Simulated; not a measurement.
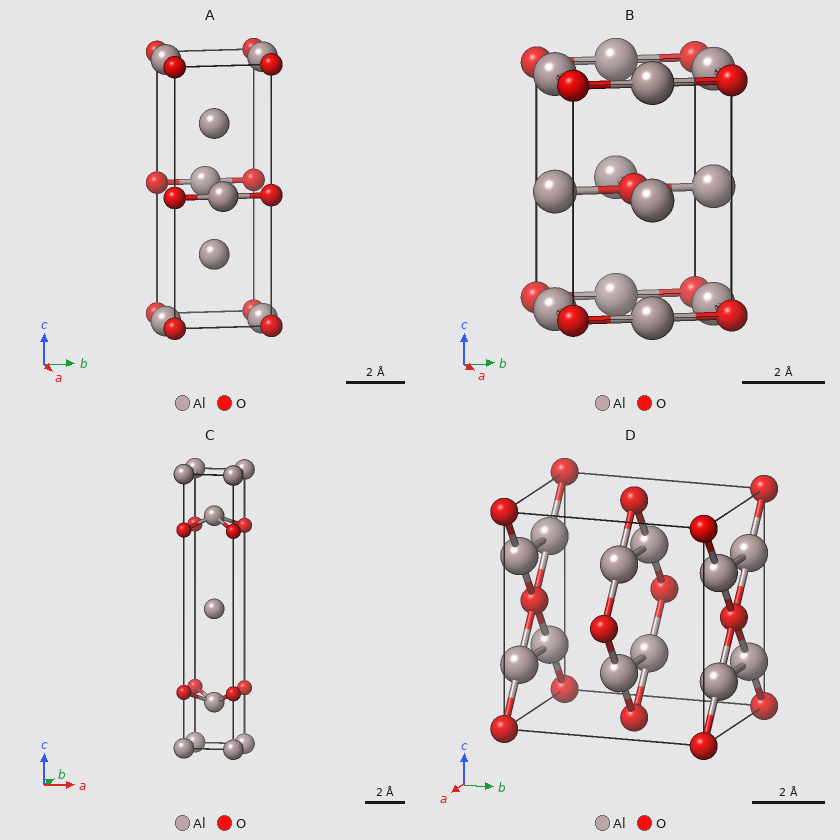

Four structures of Al₂O, each relaxed to rest (conventional cells in solid outline, small ones repeated, each panel with its own scale). Method: DFT PBE, scalar-relativistic, plane waves, PAW, without spin polarisation.

Question: Give the type and space group of each panel.

Answer: A: 6 atoms a cell on a primitive tetragonal lattice, P4_2/mmc; B: 6 atoms a cell on a body-centred tetragonal lattice, I4/mmm; C: 6 atoms a cell on a primitive tetragonal lattice, P4/mmm; D: 12 atoms a cell on a face-centred orthorhombic lattice, Fmmm.

Question: Rank them by energy, lowest first.

Answer: C, then A (+370 meV/atom), D (+401 meV/atom) and B (+458 meV/atom), energies at zero smearing.

Question: Collect the results in a table.

Answer:
| panel | structure | E − E(lowest) (meV/atom) | volume (Å³/atom) | gap (eV) |
| --- | --- | --- | --- | --- |
| C | P4/mmm | 0 | 16.6 | metal |
| A | P4_2/mmc | 370 | 18.0 | metal |
| D | Fmmm | 401 | 15.5 | metal |
| B | I4/mmm | 458 | 15.3 | metal |

Some of these may be structure types tried for this composition rather than known phases, and the most stable form need not be among them. Gaps are taken on the k-mesh, the band path or extra points of each run.

Wall times: PBE cell relaxation (3 runs, 3 to 6 atoms), 51 s to 2.4 min each; PBE single point (3 atoms), 71 s. They ran on one thread of Arm Neoverse V1. Launch command: `dft run input.yaml --threads 1 --pin off --max-ram 2560MiB --backend cpu --events-out ev --progress --plain --runs-dir out`. The times give a sense of scale, and aren't a controlled comparison. The hosts were shared, and the program was a development build.
